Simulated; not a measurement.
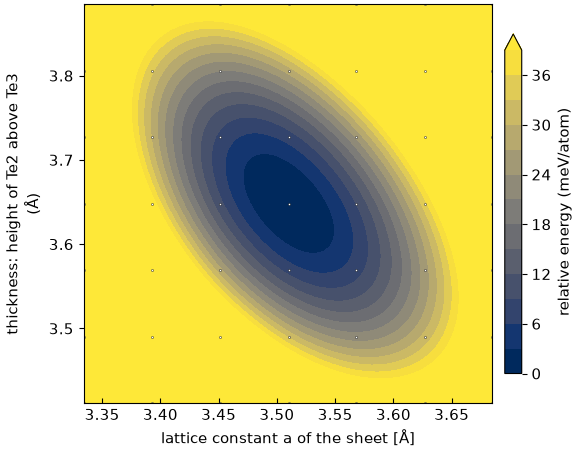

A two-dimensional sheet of Te₂W of the 1H type (3 atoms in the cell). The lattice constant and the thickness of a sheet are varied, nothing relaxed. Coordinates scanned: (1) lattice constant a of the sheet (both vectors scaled alike); (2) thickness: height of Te2 above Te3, all heights scaled alike. Grid: 7 × 7 points. Points are written as (first, second). All energies are given in meV/atom relative to the lowest grid point. Level of theory: DFT PBE+D3(BJ), scalar-relativistic, plane waves, PAW. Settings: cutoff 420 eV, k-mesh 9×9×1, gaussian smearing 0.02 eV, no spin polarisation.

Drawn: filled contours, dots at the grid points, one colour for all values above the top of the scale. Between grid points the surface is interpolated.

### Estimate the position of the minimum and the force constants in these coordinates.

The interpolated minimum is at the first coordinate ≈ 3.510 Å, the second coordinate ≈ 3.648 Å. The curvatures there are about 17 eV/Å² and 7.3 eV/Å², with a cross term of about 5.9 eV/Å² (per cell of 3 atoms). Round the minimum the valley is somewhat tilted: raising the first coordinate shifts the best value of the second coordinate downwards (coupling k₁₂/√(k₁₁k₂₂) about 0.5).

PAW datasets: the set soft_1.

Timing: the run behind this (3 atoms in its input) took 10 min of wall time on one thread of Intel Xeon Platinum 8259CL (Skylake/Cascade Lake). The command was `dft run input.yaml --threads 1 --pin off --max-ram 3072MiB --backend cpu --events-out ev --progress --plain --runs-dir out`. The host was shared with other jobs. The program was a development build.
